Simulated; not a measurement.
# Geometry relaxation, with input and output: Ti (part 2 of 2)

The same run, continued: Ti (P6₃/mmc, 6 atoms in the cell); DFT r2SCAN, scalar-relativistic, plane waves, PAW, no spin polarisation; cutoff 500 eV, 18×18×4 k-mesh, Gaussian smearing of 0.1 eV. The structure was built on a prototype by a generator; it need not be a known phase. It belongs to a series of runs on one base structure; here: stacking ABCACB.

Geometry of the input (Å; fractional positions):
```
2.9358  0.0000  0.0000
-1.4679  2.5425  0.0000
0.0000  0.0000  13.9102
Ti 0.0000  0.0000  0.0000
Ti 0.3333  0.6667  0.1667
Ti 0.6667  0.3333  0.3333
Ti 0.0000  0.0000  0.5000
Ti 0.6667  0.3333  0.6667
Ti 0.3333  0.6667  0.8333
```

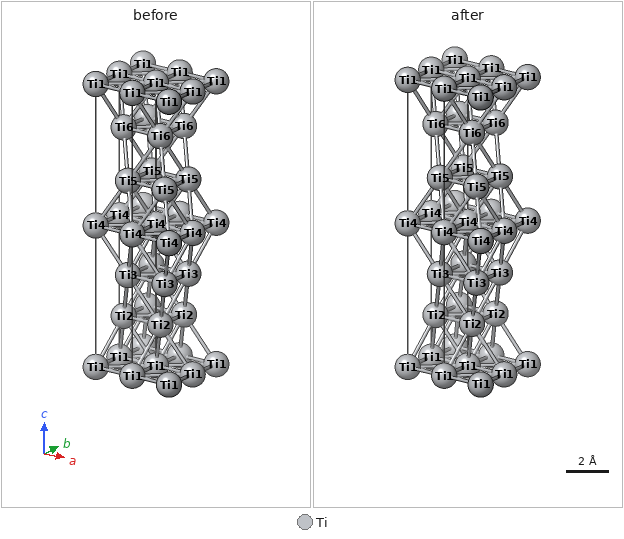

*Before (left) and after (right) the relaxation, at one scale (ball-and-stick view of the cell of the calculation, repeated 2 × 2 × 1, seen slightly off an axis).*

The largest moves relative to the cell, 0.010 Å, are those of Ti2, Ti3, Ti5 and Ti6. Cell: a = b 2.936 → 2.923 Å (−0.4 %), c 13.910 → 14.116 Å (+1.5 %). Volume +0.6 %. Among the contacts that change: Ti1–Ti2 2.872 → 2.903 Å, Ti1–Ti1 2.936 → 2.923 Å, Ti2–Ti3 2.872 → 2.879 Å. The space group stays P6_3/mmc (No. 194). After 3 geometry steps the energy has fallen by 2.0 meV per atom. Largest force component: 0.046 eV/Å at the start, 0.00028 eV/Å at the end. Pressure: 0.61 GPa at the start and −0.02 GPa at the end. A last SCF at the same geometry on a re-selected plane-wave basis shifts the energy by −0.1 meV per atom. (Atoms are counted from 1 in the order of the input.)

```
basis re-selected at this cell: Δ(F+E_penalty+E_count) = -3.499e-4 eV, ΔP = +0.003 GPa vs the last step (what re-selecting the basis moved, of the pressure what is left beyond the Pulay correction that the steps carried, after the strain that the cell walked since its last selection, with what the two solves' SCF thresholds leave and, on support functions, any second-order correction that the steps lacked; it is no measure of the basis error at this ecutwfc). This SCF's stress stands 2.84e-2 GPa from its target on what of the cell is left free (relax.cell.stress_tol is 5.00e-2 GPa) and its largest allowed force component is 2.78e-4 eV/Å (relax.f_tol is 1.00e-2 eV/Å): within both
SCF converged after 7 iterations
Free energy (F): -15025.905483 eV
Harris-Foulkes:  -15025.905483 eV  (|F-HF|=3.64e-12)
Internal energy: -15025.862630 eV  (E = F + TS)
E sigma→0 (E₀):  -15025.884057 eV
Entropy (-TS):   -0.042853 eV (-7.142 meV/atom)
Fermi energy:    13.247052 eV
--- Per-component energies (eV) ---
  E_band       = -1026.946513
  E_kinetic    = 1633.878526
  E_local      = -4862.517133  (includes V_loc(G=0)·N_el)
  E_nonlocal   = 43.404888
  E_hartree    = 1989.606814
  E_xc         = -556.702751
  E_vxc        = -795.826677  (∫ρ·V_xc dr)
  E_paw        = -6339.932869  (= ΣΔE_a)
  E_vpaw       = -1079.909822  (= ΣTr[D̂ρ^β])
  E_aug_tail   = 0.000519  (compensation charges beyond the density's cutoff)
  E_vtau       = 54.809637  (kinetic-family band-sum trace: ∫τ·v_τ [+ j·A + Jᵃ·Aᵃ] dr)
  E_ewald      = -6932.079882
  E_core_change = -1.520743  (= ΣΔE_core)
  E_smearing   = -0.042853  (= −TS)
  E_closure    = -0.000000  (closes the sum)
  Σ components = -15025.905483   (vs F -15025.905483, Δ=0.00e0)
--- Forces (eV/Å), atoms counted from 1 ---
  atom   1  Ti     0.00000000     0.00000000     0.00000000
  atom   2  Ti     0.00000000     0.00000000     0.00027836
  atom   3  Ti    -0.00000000    -0.00000000    -0.00027836
  atom   4  Ti    -0.00000000    -0.00000000    -0.00000000
  atom   5  Ti    -0.00000000    -0.00000000     0.00027836
  atom   6  Ti     0.00000000     0.00000000    -0.00027836
  max |Σ_I F_I| component: 6.65e-17 eV/Å
--- Stress (GPa, compression-positive) ---
       -0.028371       0.000000      -0.000000
        0.000000      -0.028371       0.000000
       -0.000000       0.000000       0.000295
  P = ⅓ Tr σ = -0.0188 GPa (-0.188 kbar)
--- Band table (eV; the first three rows and the last of 111) ---
  k-point 0: bands = ["-45.8887", "-45.8711", "-45.8320", "-45.7952", "-45.7607", "-45.7415", "-21.3879", "-21.2178", "-21.2137", "-20.8773", "-20.8441", "-20.7843", "-20.7843", "-20.7774", "-20.7774", "-20.7234", "-20.7234", "-20.7066", "-20.7066", "-20.6772", "-20.6729", "-20.6729", "-20.6630", "-20.6630", "6.7234", "7.6273", "7.6541", "9.6681", "9.6734", "10.5116", "13.1824", "13.2329", "13.6872", "13.7537", "13.8548", "14.1124", "14.1124", "14.2072", "14.2072", "14.2299", "14.2299", "14.2532", "14.2532", "14.2733"]
  k-point 1: bands = ["-45.8868", "-45.8749", "-45.8263", "-45.8014", "-45.7564", "-45.7435", "-21.3762", "-21.2874", "-21.1316", "-20.9492", "-20.7837", "-20.7834", "-20.7834", "-20.7786", "-20.7786", "-20.7211", "-20.7211", "-20.7094", "-20.7094", "-20.6898", "-20.6710", "-20.6710", "-20.6641", "-20.6641", "6.7836", "7.2515", "8.1109", "9.1726", "10.0696", "10.4706", "13.2245", "13.3133", "13.5293", "13.7048", "13.9682", "14.1067", "14.1067", "14.1638", "14.1638", "14.2352", "14.2457", "14.2457", "14.3324", "14.3324"]
  k-point 2: bands = ["-45.8817", "-45.8817", "-45.8140", "-45.8140", "-45.7490", "-45.7490", "-21.3420", "-21.3420", "-21.0406", "-21.0406", "-20.7811", "-20.7811", "-20.7811", "-20.7811", "-20.7263", "-20.7263", "-20.7154", "-20.7154", "-20.7154", "-20.7154", "-20.6672", "-20.6672", "-20.6672", "-20.6672", "6.9619", "6.9619", "8.6346", "8.6346", "10.3333", "10.3333", "13.3499", "13.3499", "13.5065", "13.5065", "14.1183", "14.1183", "14.1183", "14.1183", "14.1269", "14.1269", "14.3208", "14.3208", "14.3208", "14.3208"]
  k-point 110: bands = ["-45.7628", "-45.7628", "-45.7068", "-45.7068", "-45.7068", "-45.7068", "-21.2169", "-21.2169", "-21.1805", "-21.1805", "-21.1732", "-21.1732", "-21.0705", "-21.0705", "-21.0540", "-21.0540", "-21.0367", "-21.0367", "-20.8642", "-20.8642", "-20.8510", "-20.8510", "-20.8185", "-20.8185", "11.8789", "11.8789", "11.9368", "11.9368", "11.9525", "11.9525", "11.9766", "11.9766", "12.0539", "12.0539", "12.2056", "12.2056", "13.1160", "13.1160", "13.2522", "13.2522", "13.4780", "13.4780", "15.0686", "15.0686"]
--- Relaxed structure (4 steps of the walk, 4 accepted, 1 SCFs on fresh bases) ---
  F+E_penalty+E_count = -15025.90548331 eV   max|allowed force component| = 2.784e-4 eV/Å   (the final SCF, on the basis selected at the relaxed cell)
  cell:  # Å, volume = 104.4434 Å³
    - [2.9229095895294486, 2.8740544413868213e-11, 5.658484118581066e-19]
    - [-1.4614547947896144, 2.5313139574832784, -2.829242059338713e-19]
    - [2.681040947567903e-18, 3.419928994882951e-33, 14.116256804067051]
  atoms:
    - { symbol: Ti, position: [4.683083139547216e-33, -9.521301162626346e-33, 2.0135283132184808e-20] }
    - { symbol: Ti, position: [0.33333333333333326, 0.6666666666666666, 0.16735994242723443] }
    - { symbol: Ti, position: [0.6666666666666666, 0.33333333333333337, 0.33264005757276555] }
    - { symbol: Ti, position: [-3.0814879110195774e-33, 9.315093977209891e-33, 0.5] }
    - { symbol: Ti, position: [0.6666666666666666, 0.33333333333333337, 0.6673599424272344] }
    - { symbol: Ti, position: [0.33333333333333326, 0.6666666666666666, 0.8326400575727655] }
--- Löwdin populations: 6 sites ---
  site symbol       q [e]
     0     Ti     11.8400
     1     Ti     11.8282
     2     Ti     11.8282
     3     Ti     11.8400
     4     Ti     11.8282
     5     Ti     11.8282
  spilling = 0.013989 (of n_electrons = 72.000000)
```

File populations.tsv:
```
# site	symbol	l	j	q
# orbitals = lowdin
# n_electrons = 72.000000
# spilling = 0.013989
0	Ti	0_3S	-	1.926433
0	Ti	0_4S	-	0.945984
0	Ti	1_3P	-	5.989477
0	Ti	2_3D	-	2.978140
1	Ti	0_3S	-	1.925310
1	Ti	0_4S	-	0.945598
1	Ti	1_3P	-	5.988810
1	Ti	2_3D	-	2.968463
2	Ti	0_3S	-	1.925310
2	Ti	0_4S	-	0.945598
2	Ti	1_3P	-	5.988810
2	Ti	2_3D	-	2.968463
3	Ti	0_3S	-	1.926433
3	Ti	0_4S	-	0.945984
3	Ti	1_3P	-	5.989477
3	Ti	2_3D	-	2.978140
4	Ti	0_3S	-	1.925310
4	Ti	0_4S	-	0.945598
4	Ti	1_3P	-	5.988810
4	Ti	2_3D	-	2.968463
5	Ti	0_3S	-	1.925310
5	Ti	0_4S	-	0.945598
5	Ti	1_3P	-	5.988810
5	Ti	2_3D	-	2.968463
```

Trajectory as extended XYZ (Å, eV, eV/Å), 5 frames, from step=1 to step=5:
```
6
Lattice="2.9358 0.0000 0.0000 -1.4679 2.5425 0.0000 0.0000 0.0000 13.9102" Properties=species:S:1:pos:R:3:forces:R:3 step=1 energy=-15025.89318 pressure_GPa=0.61
Ti    0.0000    0.0000    0.0000    0.0000   0.0000   0.0000
Ti    0.0000    1.6950    2.3184    0.0000   0.0000   0.0457
Ti    1.4679    0.8475    4.6367    0.0000   0.0000  -0.0457
Ti    0.0000    0.0000    6.9551    0.0000   0.0000   0.0000
Ti    1.4679    0.8475    9.2735    0.0000   0.0000   0.0457
Ti    0.0000    1.6950   11.5918    0.0000   0.0000  -0.0457
6
Lattice="2.9202 0.0000 0.0000 -1.4601 2.5289 0.0000 0.0000 0.0000 14.1974" Properties=species:S:1:pos:R:3:forces:R:3 step=2 energy=-15025.90308 pressure_GPa=-0.44
Ti    0.0000    0.0000    0.0000    0.0000   0.0000   0.0000
Ti    0.0000    1.6860    2.3751    0.0000   0.0000   0.0146
Ti    1.4601    0.8430    4.7236    0.0000   0.0000  -0.0146
Ti    0.0000    0.0000    7.0987    0.0000   0.0000   0.0000
Ti    1.4601    0.8430    9.4738    0.0000   0.0000   0.0146
Ti    0.0000    1.6860   11.8224    0.0000   0.0000  -0.0146
6
Lattice="2.9217 0.0000 0.0000 -1.4608 2.5303 0.0000 0.0000 0.0000 14.1199" Properties=species:S:1:pos:R:3:forces:R:3 step=3 energy=-15025.90515 pressure_GPa=0.05
Ti    0.0000    0.0000    0.0000    0.0000   0.0000   0.0000
Ti    0.0000    1.6868    2.3625    0.0000   0.0000   0.0053
Ti    1.4608    0.8434    4.6974    0.0000   0.0000  -0.0053
Ti    0.0000    0.0000    7.0600    0.0000   0.0000   0.0000
Ti    1.4608    0.8434    9.4225    0.0000   0.0000   0.0053
Ti    0.0000    1.6868   11.7574    0.0000   0.0000  -0.0053
6
Lattice="2.9229 0.0000 0.0000 -1.4615 2.5313 0.0000 0.0000 0.0000 14.1163" Properties=species:S:1:pos:R:3:forces:R:3 step=4 energy=-15025.90513 pressure_GPa=-0.02
Ti    0.0000    0.0000    0.0000    0.0000   0.0000   0.0000
Ti    0.0000    1.6875    2.3625    0.0000   0.0000   0.0003
Ti    1.4615    0.8438    4.6956    0.0000   0.0000  -0.0003
Ti    0.0000    0.0000    7.0581    0.0000   0.0000   0.0000
Ti    1.4615    0.8438    9.4206    0.0000   0.0000   0.0003
Ti    0.0000    1.6875   11.7538    0.0000   0.0000  -0.0003
6
Lattice="2.9229 0.0000 0.0000 -1.4615 2.5313 0.0000 0.0000 0.0000 14.1163" Properties=species:S:1:pos:R:3:forces:R:3 step=5 energy=-15025.90548 pressure_GPa=-0.02
Ti    0.0000    0.0000    0.0000    0.0000   0.0000   0.0000
Ti    0.0000    1.6875    2.3625    0.0000   0.0000   0.0003
Ti    1.4615    0.8438    4.6956    0.0000   0.0000  -0.0003
Ti    0.0000    0.0000    7.0581    0.0000   0.0000   0.0000
Ti    1.4615    0.8438    9.4206    0.0000   0.0000   0.0003
Ti    0.0000    1.6875   11.7538    0.0000   0.0000  -0.0003
```

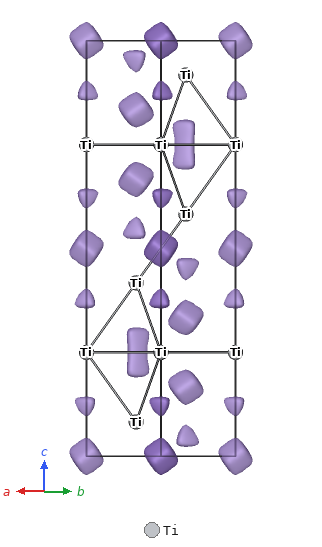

*Isosurface of the ELF at 0.6 (purple), seen along [110]. Only the valence region is drawn (cores and ρ < 0.01 e/Å³ removed). Sticks mark near contacts. The outline is the cell set on symmetry axes.*

Values along some short contacts: Ti–Ti (2.88 Å): the ELF is about 0.25 at the midpoint (no localised pair between them). Ti–Ti (2.92 Å): the ELF is about 0.25 at the midpoint (no localised pair between them). The plotted fields are those of the smooth pseudo-waves, so they aren't physical inside the PAW spheres.

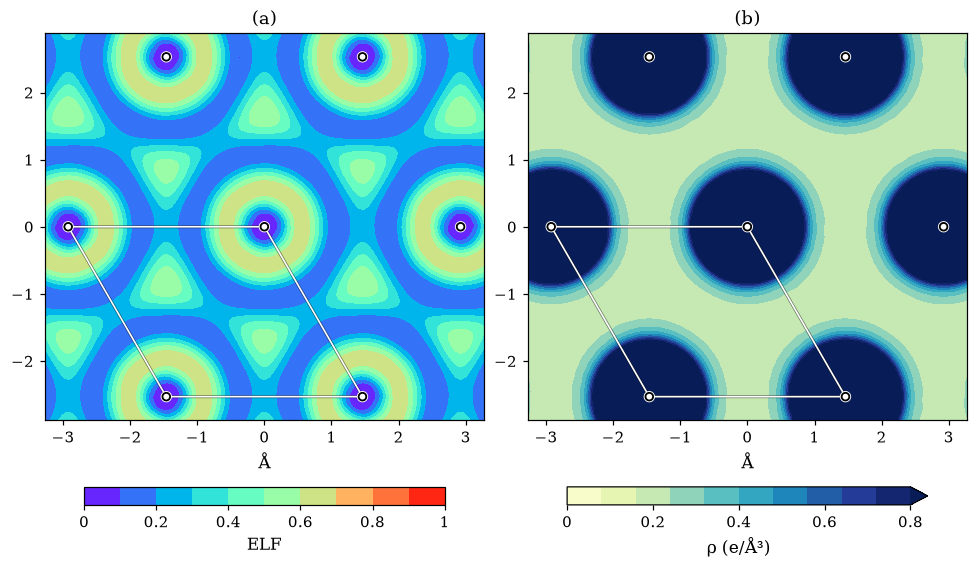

*(a) electron localisation function; (b) valence charge density (pseudo) on the (001) plane of the conventional cell. Circles mark the nuclei in the plane (Ti).*

The section cuts through Ti sites. Ti–Ti (2.92 Å): the density is about 0.19 e/Å³ at the midpoint; the ELF is about 0.25 at the midpoint; no shared electron pair. Away from the nuclei the density in this plane falls to 0.19 e/Å³ at its lowest. The strong features right at Ti lie inside the PAW spheres (semicore, d or f shells) and say nothing about bonding.

Run time: the r2SCAN cell relaxation behind this (6 atoms in its input) took 2.7 min of wall time on one thread of Intel Xeon 6975P-C (Granite Rapids), with a peak memory of 0.99 GiB. Command: `dft run input.yaml --threads 1 --pin off --max-ram 2560MiB --backend cpu --events-out ev --progress --plain --runs-dir out`. The host was shared with other jobs. The program was a development build.
